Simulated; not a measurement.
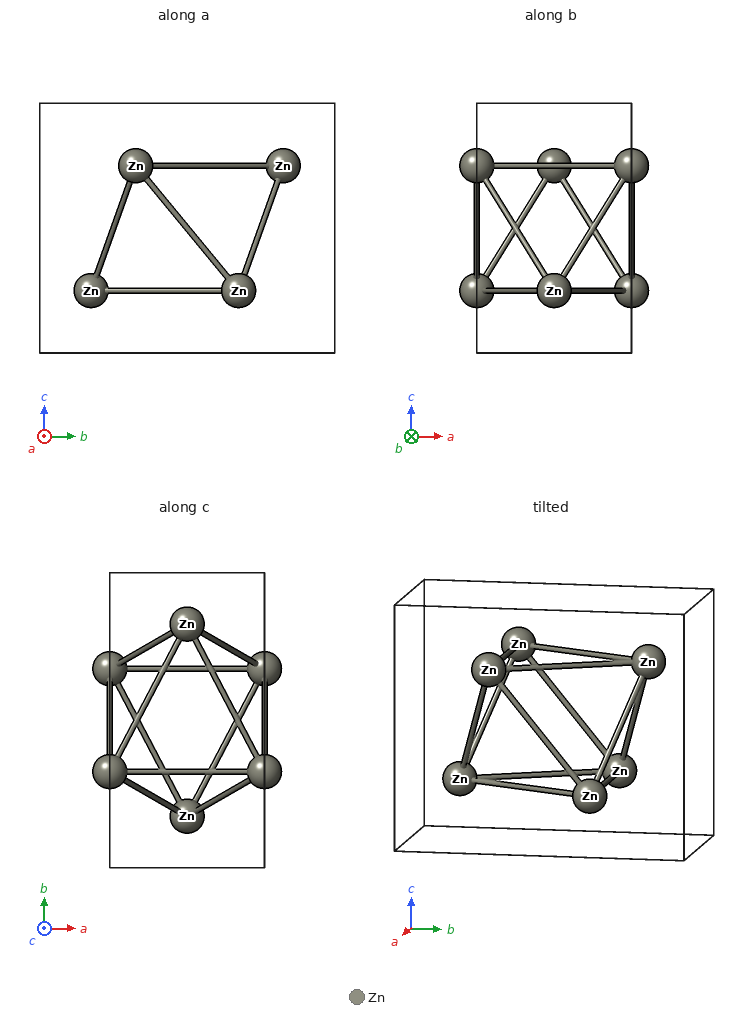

Structure drawing (ball-and-stick), viewed along the a axis, along the b axis, along the c axis and slightly off an axis. The lines enclose the conventional unit cell; boundary atoms appear with their images.

Lattice parameters: a = 2.6322 Å, b = 5.0201 Å, c = 4.2497 Å, α = 90.000°, β = 90.000°, γ = 90.000°.

### Put the structure into a CIF in P1 with every atom of the cell, with free fractional coordinates to two decimals.

```cif
data_structure
_symmetry_space_group_name_H-M 'P 1'
_symmetry_Int_Tables_number 1
_cell_length_a 2.6322
_cell_length_b 5.0201
_cell_length_c 4.2497
_cell_angle_alpha 90.000
_cell_angle_beta 90.000
_cell_angle_gamma 90.000
_cell_volume 56.16
loop_
_atom_site_label
_atom_site_type_symbol
_atom_site_fract_x
_atom_site_fract_y
_atom_site_fract_z
_atom_site_occupancy
Zn1 Zn 0.00 0.33 0.75 1
Zn2 Zn 0.50 0.17 0.25 1
Zn3 Zn 0.50 0.83 0.75 1
Zn4 Zn 0.00 0.67 0.25 1
```

Provenance: a structure type filled with this element by a generator (whether the element takes this form wasn't checked). Earlier steps of the study may have refined or changed the cell and positions. A calculation with the program used it as input.

Timing: the run behind this (2 atoms in its input) took 9 s of wall time on 2 threads of Intel Xeon Platinum 8375C (Ice Lake). The host was shared with other jobs. The program was a development build.
